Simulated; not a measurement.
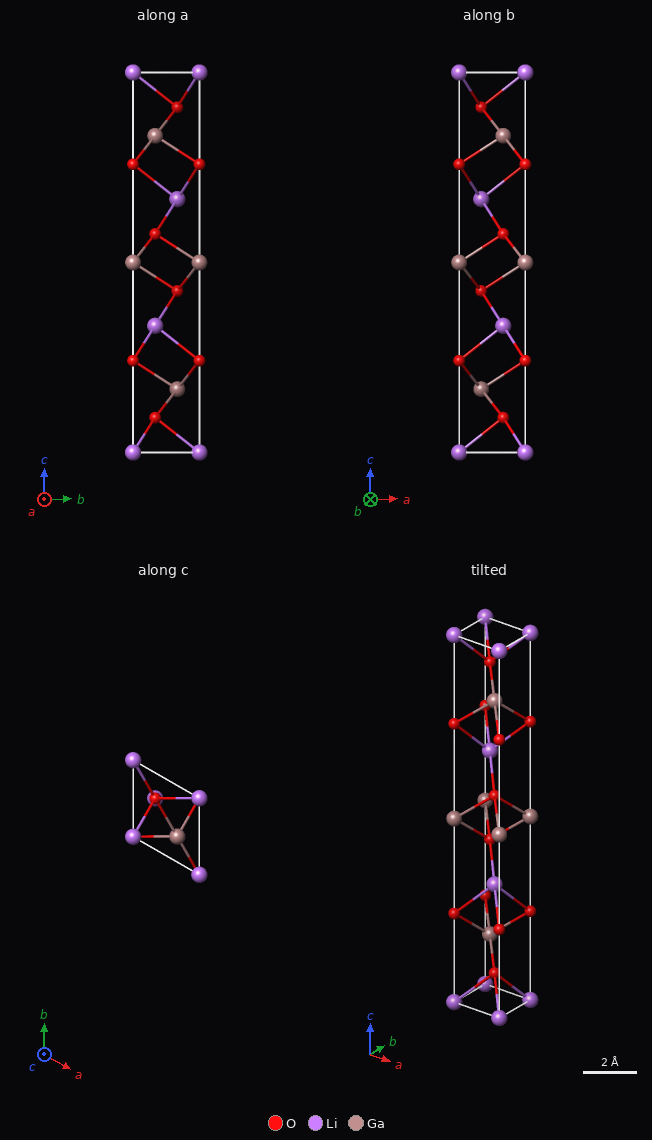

The figure gives a ball-and-stick picture of the atoms, viewed along the a axis, along the b axis, along the c axis and slightly off an axis. Thin lines show the drawn cell (a repeat of the simulation cell), with boundary atoms drawn in all their periodic places.

Lattice parameters: a = 2.893 Å, b = 2.904 Å, c = 14.407 Å, α = 90.00°, β = 90.00°, γ = 119.88°. Put a along x and b in the xy plane.

### Put the structure into a POSCAR file, with free fractional coordinates to two decimals.

```
O Li Ga
1.0
     2.893    0.000    0.000
    -1.447    2.518    0.000
     0.000    0.000   14.407
O Li Ga
6 3 3
Direct
  0.67 0.33 0.09
  0.33 0.67 0.43
  0.00 0.00 0.76
  0.00 0.00 0.24
  0.67 0.33 0.57
  0.33 0.67 0.91
  0.00 0.00 0.00
  0.67 0.33 0.33
  0.33 0.67 0.67
  0.33 0.67 0.17
  0.00 0.00 0.50
  0.67 0.33 0.83
```

The initial geometry was a structure type filled with these elements by a generator (whether the compound takes this form wasn't checked). The cell was then strained or its atoms displaced on purpose. It was set up as input for a calculation with the program.

The run behind this (4 atoms in its input, 2 SCF iterations) was stopped at its time limit after 12 min of wall time on 2 threads (processor not recorded). The program was a development build.
